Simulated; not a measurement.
System: ZnH2O2.

Input file:

```
crystal:
  lattice:
    - [3.2410727778, 0.0, 0.0]
    - [-1.6205363889, 2.8068513611, 0.0]
    - [0.0, 0.0, 31.89854024]
  atoms:
    - { symbol: Zn, position: [0.0, 0.0, 0.297819271] }
    - { symbol: H, position: [0.6666666667, 0.3333333333, 0.2353006491] }
    - { symbol: H, position: [0.3333333333, 0.6666666667, 0.3603378929] }
    - { symbol: O, position: [0.3333333333, 0.6666666667, 0.330015197] }
    - { symbol: O, position: [0.6666666667, 0.3333333333, 0.265623345] }
  periodic: [true, true, false]
basis:
  ecutwfc: 420
kpoints:
  mp_grid: { grid: [12, 12, 1] }
hamiltonian:
  xc: pbe
scf:
  occupations: { method: gaussian, width: 0.02 }
output:
  forces: true
  stress: true
  eigenvalues: true
  write_density: true
  write_potential: true
  elf: true
  volumetric_format: npy
relax:
  adjacent_minimum: "off"
  f_tol: 0.01
  max_steps: 80
  cell: { stress_2d_tol: 0.02 }
```

Command:

```sh
dft run input.yaml --threads 1 --pin off --max-ram 2048MiB --backend cpu --events-out ev --progress --plain --runs-dir out
```

The fields are those of the relaxed geometry.

A structure generated by program, which may or may not match a known phase.

Theory: DFT PBE, scalar-relativistic, plane waves, PAW.

What can the converged valence pseudo-density and electron localisation function tell about the bonding?

O–H (0.97 Å): ρ at the midpoint is about 3.7 e/Å³; the ELF climbs to about 1 towards the hydrogen, as it does in any bond to H (a covalent bond by its length).
Zn–O (2.13 Å): ρ at the midpoint is about 0.41 e/Å³; the ELF peaks at about 0.85 in the valence shell of O, 0.6 Å from its nucleus, and is about 0.20 at the midpoint (no localised pair shows between them).

Metal or insulator at this level of theory?

It is gapped, with a Kohn–Sham gap of 2.4 eV at the computed k-points, an upper bound to the gap of this method.

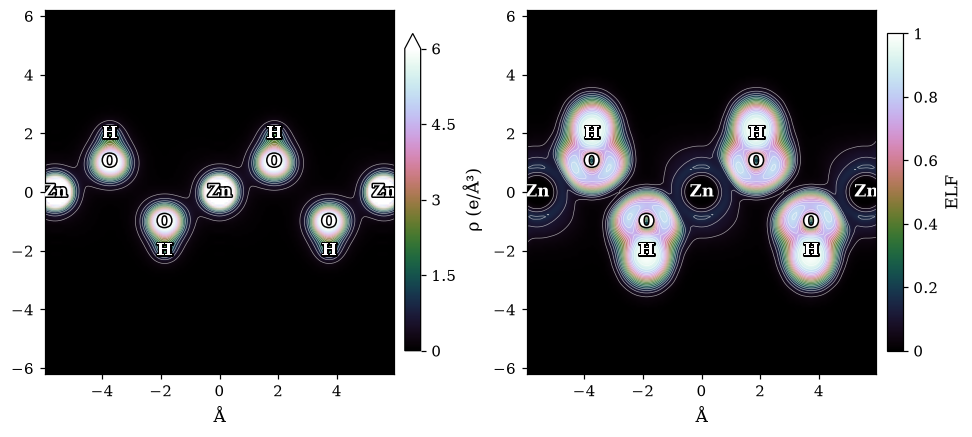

Computed valence pseudo-density and electron localisation function on the (110) plane of the calculation cell, a cut from vacuum to vacuum, in this order. 

Core electrons are frozen (PAW), and the valence fields are smoothed inside the atomic spheres.

Timing: the PBE cell relaxation behind this (5 atoms in its input) needed 48 s of wall time on one thread of Intel Xeon Platinum 8259CL (Skylake/Cascade Lake), with a peak memory of 0.58 GiB. The host was shared, and the program was a development build.
